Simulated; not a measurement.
## Run report: Ru, band-structure calculation

Ru (1 atom in the cell), computed with DFT with r2SCAN, PAW plane waves, no spin polarisation.

The structure is a generated one, with these elements put on the sites of a known structure type; it need not be a known phase.

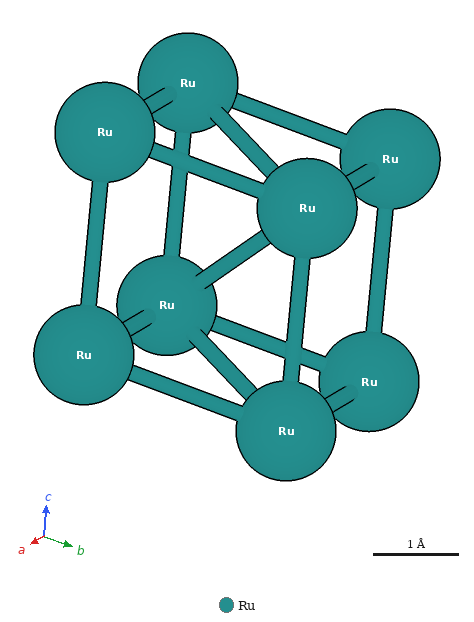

*The input geometry (ball-and-stick view of the cell of the calculation, seen slightly off an axis).*

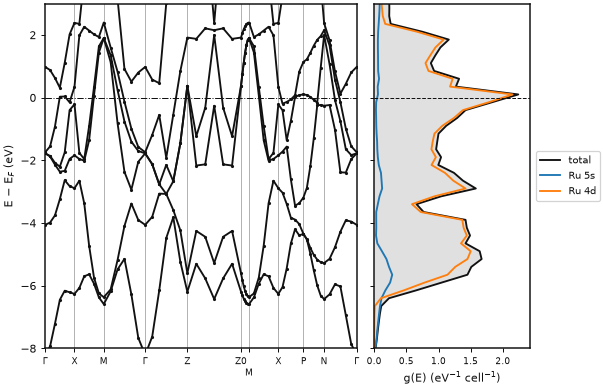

*Band structure along Γ–X–M–Γ–Z–Z0–M–X–P–N–Γ and density of states (projected on Löwdin-orthogonalised atomic shells), with energies from the Fermi level.*

Bands cross the Fermi level: a metal at this level of theory.

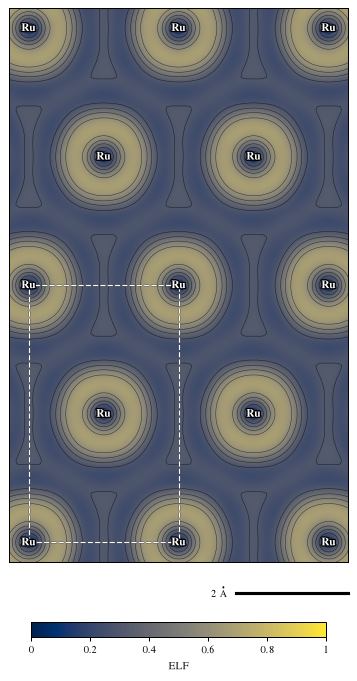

*ELF on the (110) plane of the conventional cell.*

The section cuts through Ru sites. Ru–Ru (2.64 Å): the ELF is about 0.30 at the midpoint; no localised pair between them. The strong features right at Ru lie inside the PAW spheres (semicore, d or f shells) and say nothing about bonding. The plotted fields are those of the smooth pseudo-waves, so they aren't physical inside the PAW spheres.

These pictures come from the run below.

Input
```yaml
crystal:
  lattice:
    - [-1.614539, 1.614539, 1.331943]
    - [1.614539, -1.614539, 1.331943]
    - [1.614539, 1.614539, -1.331943]
  atoms:
    - { symbol: Ru, position: [0.0, 0.0, 0.0] }
  symmetry: { tolerance: 0.0003 }
kpoints:
  mp_grid: { grid: [16, 16, 16], shift: [0, 0, 0] }
  band_path:
    path:
      - [0.0, 0.0, 0.0]
      - [0.0, 0.0, 0.5]
      - [-0.5, 0.5, 0.5]
      - [0.0, 0.0, 0.0]
      - [0.42014305, 0.42014305, -0.42014305]
      - [-0.42014305, 0.57985695, 0.42014305]
      - [-0.5, 0.5, 0.5]
      - [0.0, 0.0, 0.5]
      - [0.25, 0.25, 0.25]
      - [0.0, 0.5, 0.0]
      - [0.0, 0.0, 0.0]
    npoints: 6
magnetization:
  spin_polarized: false
scf:
  occupations: { method: fermi_dirac }
  lower_state_search: "off"
  max_iter: 200
hamiltonian:
  pseudopotentials: { kind: paw }
  xc: r2scan
basis:
  ecutwfc: 500
  fft_grid_basis: typed
output:
  forces: true
  stress: true
  eigenvalues: true
  bader: true
  populations: true
  elf: true
  write_potential: true
  volumetric_format: npy
  dos:
    e_range: [-12, 8]
    de: 0.05
    projected: { site_lists: { Ru: [Ru] } }
  write_density: true
checkpoint:
  read: saved_state
```

Launched with:
```bash
dft run input.yaml --threads 1 --pin off --max-ram 2560MiB --backend cpu --events-out ev --progress --plain --runs-dir out
```

What the program printed
```
Engine: dft, x86_64-unknown-linux-gnu
Pseudopotentials: kind: paw
Pseudopotential: Ru, paw, valence charge 16, recommended cutoff 500 eV (meta_gga), Ru.paw
Functional definition: r2SCAN
  parameter k0 = 0.174
  parameter k1 = 0.065
  parameter a1 = 4.9479
  exchange = r2scan_x(k0 = k0, k1 = k1, a1 = a1)
  correlation = r2scan_c
Crystal: 1 atoms, lattice volume = 13.888 Å³
Basis set: ecut = 500 eV, 357 PW (Γ), exchange–correlation on 80×80×80 points (64 copies of the dense FFT grid, shifted against one another)
Bands: 12, of which v1, the nominal top of the filled ones, is band 8 counted from 1 (7 counted from 0)
Symmetry: 16 space group operations
Space group: I4/mmm (ITA 139), of the structure as read, at distance tolerance 7.2e-4 Å
k-points: 349 of 4096
Non-local potential: Ru, projectors of the file, l = 0: 3, l = 1: 2, l = 2: 2, l = 3: 1
PAW form: soft (Blöchl's): semilocal exchange-correlation on the pseudo side does not see the compensation charge
PAW frozen core: Ru, regenerated for the run's functional (the file was generated under x = pbe(κ = 0.804, μ = 0.2195149727645171), c = pbe(β = 0.06672455060314922))
PAW one-centre angular grid: Ru, 590 points (default); XC on 160 Gauss nodes
Initial density: read from a saved state, or passed on in memory by an earlier SCF of this step, an earlier step, the calling program or the single point that the run made first
Initial wavefunctions: pseudopotential atomic-orbital guess
Functional: x = r2scan, c = r2scan; τ floored in thin density (d = 2e-4 eV/Å³)
iter 1 solved again at ethr=1.07e-6 eV; its pass at ethr=3.10e-3 eV (dr2=1.71e-4 eV) is discarded
SCF iter   1: F=-5890.149110 eV  HF=-5890.144303 eV  |F-HF|=4.81e-3  |Δ(HF+E_count)|=         —  Δρ=2.81e-3  dr2=1.58e-4  dr2_τ=4.75e-3  ethr=1.07e-6  ⟨swp⟩=2.2  Hψ=36257  notcnv=0
preconditioner: auto → none  [metal: Δε(μ)=0.002 eV  Ē_g=11.720 eV  σ=0.100 eV  W_gap=0.01  n_scr=4 (ndim 8)  ℏωp=28.2 eV  f_vac=0.000  D(μ)=2.17/eV (n_scr^D=34)]
SCF iter   2: F=-5890.149358 eV  HF=-5890.149271 eV  |F-HF|=8.70e-5  |Δ(HF+E_count)|=   4.97e-3  Δρ=1.36e-3  dr2=4.03e-5  dr2_τ=3.78e-5  ethr=9.86e-7  ⟨swp⟩=2.0  Hψ=9772  notcnv=0
SCF iter   3: F=-5890.149358 eV  HF=-5890.149363 eV  |F-HF|=5.34e-6  |Δ(HF+E_count)|=   9.27e-5  Δρ=4.18e-4  dr2=1.46e-5  dr2_τ=3.36e-6  ethr=2.52e-7  ⟨swp⟩=2.4  Hψ=6676  notcnv=0
SCF iter   4: F=-5890.149364 eV  HF=-5890.149363 eV  |F-HF|=6.30e-7  |Δ(HF+E_count)|=   1.52e-7  Δρ=8.43e-5  dr2=4.29e-7  dr2_τ=1.57e-7  ethr=9.14e-8  ⟨swp⟩=2.3  Hψ=5977  notcnv=0
SCF iter   5: F=-5890.149364 eV  HF=-5890.149364 eV  |F-HF|=2.39e-9  |Δ(HF+E_count)|=   8.28e-7  Δρ=1.46e-5  dr2=1.58e-8  dr2_τ=4.46e-9  ethr=6.25e-10  ⟨swp⟩=9.1  Hψ=29672  notcnv=0
SCF 1 converged in 5 iterations: F = -5890.149364 eV  dr2 = 1.58e-8
  greatest PAW one-centre occupation: 0.996 electrons in one spin orbital (limit 2), on the Ru atom at site 0 (counted from 0), in its partial waves of l = 1
NSCF: frozen V_eff on 61 k-points
SCF converged after 5 iterations
Free energy (F): -5890.149364 eV
Harris-Foulkes:  -5890.149364 eV  (|F-HF|=2.39e-9)
Internal energy: -5890.081561 eV  (E = F + TS)
E sigma→0 (E₀):  -5890.115463 eV
Entropy (-TS):   -0.067803 eV (-67.803 meV/atom)
Fermi energy:    22.811164 eV
--- Per-component energies (eV) ---
  E_band       = -76.263429
  E_kinetic    = 514.652612
  E_local      = -1289.088801  (includes V_loc(G=0)·N_el)
  E_nonlocal   = 344.031915
  E_hartree    = 415.426831
  E_xc         = -183.928258
  E_vxc        = -266.443213  (∫ρ·V_xc dr)
  E_paw        = -3479.328658  (= ΣΔE_a)
  E_vpaw       = -229.036572  (= ΣTr[D̂ρ^β])
  E_aug_tail   = 0.000085  (compensation charges beyond the density's cutoff)
  E_vtau       = 18.762874  (kinetic-family band-sum trace: ∫τ·v_τ [+ j·A + Jᵃ·Aᵃ] dr)
  E_ewald      = -2211.536333
  E_core_change = -0.310956  (= ΣΔE_core)
  E_smearing   = -0.067803  (= −TS)
  E_closure    = 0.000000  (closes the sum)
  Σ components = -5890.149364   (vs F -5890.149364, Δ=0.00e0)
--- Forces (eV/Å), atoms counted from 1 ---
  atom   1  Ru    -0.00000000     0.00000000     0.00000000
  max |Σ_I F_I| component: 1.08e-32 eV/Å
--- Stress (GPa, compression-positive) ---
       -0.288097       0.000000       0.000000
        0.000000      -0.288097      -0.000000
        0.000000      -0.000000       8.558915
  P = ⅓ Tr σ = 2.6609 GPa (26.609 kbar)
--- Band table (eV; the first three rows and the last of 349) ---
  k-point 0: bands = ["-52.4015", "-21.0178", "-21.0178", "-20.8920", "14.6017", "18.7517", "21.0319", "21.0319", "21.0685", "23.7883", "39.4905", "39.4905"]
  k-point 1: bands = ["-52.3953", "-21.0597", "-21.0154", "-20.9008", "14.7585", "18.7936", "20.9848", "20.9881", "21.1569", "23.7318", "39.6077", "39.6142"]
  k-point 2: bands = ["-52.3778", "-21.1780", "-21.0086", "-20.9258", "15.1974", "18.9180", "20.7979", "20.8531", "21.5229", "23.5769", "39.7250", "39.8939"]
  k-point 348: bands = ["-52.0959", "-21.8440", "-21.8440", "-21.3662", "16.2250", "16.4439", "24.7109", "24.7109", "25.2052", "30.7837", "30.7837", "37.1581"]
--- Löwdin populations: 1 site ---
  site symbol       q [e]
     0     Ru     15.9138
  spilling = 0.005386 (of n_electrons = 16.000000)
--- Bader charges: 1 site ---
  site symbol  charge [e]  shift [e]
     0     Ru      0.0000     0.0000
  estimated error of the sums over rays = 1.3e-6 e
```

Summary

| quantity | value |
| --- | --- |
| outcome | converged |
| space group (tolerance 0.01 Å) | I4/mmm (139) |
| electrons treated | 16 |
| free energy | −5890.1494 eV |
| Fermi energy | 22.811 eV |
| pressure | 2.66 GPa |
| electronic character | metal |
| largest force (length of the vector) | under 0.001 eV/Å |
| hardware | 1 thread of an x86-64 CPU, shared host |
| wall time | 9.7 s |
| peak memory | 0.44 GiB |
